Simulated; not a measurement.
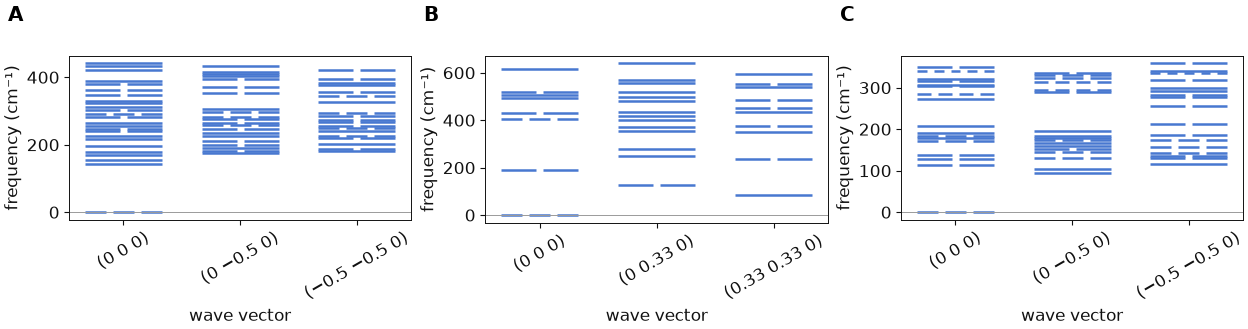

Each panel shows the phonon frequencies at several wave vectors (in fractions of the reciprocal vectors of the given cell) for one of these solids: Al₆CoRu₅, P4/mmm (No. 123), 13.3 Å³/atom; CrSi₈Mo₃, Cmmm (No. 65), 13.2 Å³/atom; Li₂ZrN₂, P-3m1 (No. 164), 10.2 Å³/atom.

How it was computed, with an electronic-structure code: harmonic phonon frequencies at the irreducible points of a q mesh with atoms at rest in the given cell, q in fractions of the reciprocal cell vectors, no long-range term at q = 0, imaginary frequencies are negative, the first points where there are many; plane waves with PAW datasets. Level: PBE, no spin polarisation.

Q: Which panel belongs to which solid?

A: A is CrSi₈Mo₃ (modes from 0.0 to 441.8 cm⁻¹); B is Li₂ZrN₂ (modes from 0.0 to 639.9 cm⁻¹); C is Al₆CoRu₅ (modes from 0.0 to 361.8 cm⁻¹).

For Al₆CoRu₅, limits of the calculation: levels loosely converged; metal sensitive to the k mesh; no spin polarisation, a magnetic state may lie lower.

For CrSi₈Mo₃, limits of the calculation: metal sensitive to the k mesh; no spin polarisation, a magnetic state may lie lower.

Run times: 3 timed runs behind this (PBE phonon) took 27 to 65 min of wall time each, on 1 to 4 threads of Intel Xeon at 2.5 GHz (Skylake/Cascade Lake). The hosts were shared, so the times are rough. The program was a development build.
